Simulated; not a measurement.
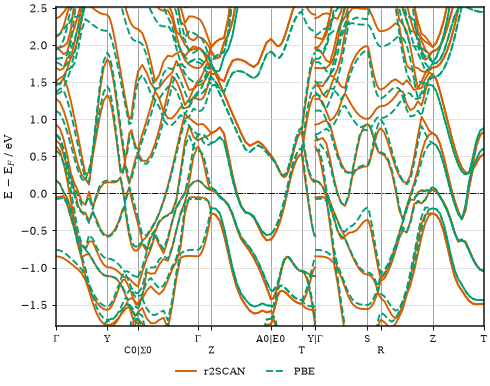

Band structures of TaTi, space group Cccm, 4 atoms in the cell, by two methods on the same cell. Each is counted from its own Fermi level.

Q: What changes from one method to the other?

A: Both give a metal. The 9 bands that come within 1 eV of the Fermi level differ by 0.08 eV on average and by 0.23 eV at most (between Z and T).

Settings. r2SCAN: DFT r2SCAN, scalar-relativistic, plane waves, PAW, no spin polarisation, 18×18×6 k mesh, 500 eV cutoff, Gaussian smearing of 0.1 eV. PBE: DFT PBE, scalar-relativistic, plane waves, PAW, no spin polarisation, 18×18×6 k mesh, 420 eV cutoff.

The structure is an invented one, so it need not be a known or stable phase. Spin-orbit coupling is left out, which matters for Ta.

Timing: of two timed runs behind this (inputs of 4 atoms), the shorter needed 2.6 min of wall time and the longer 4.5 min, on one thread of Arm Neoverse V2. The hosts were shared, and the program was a development build.
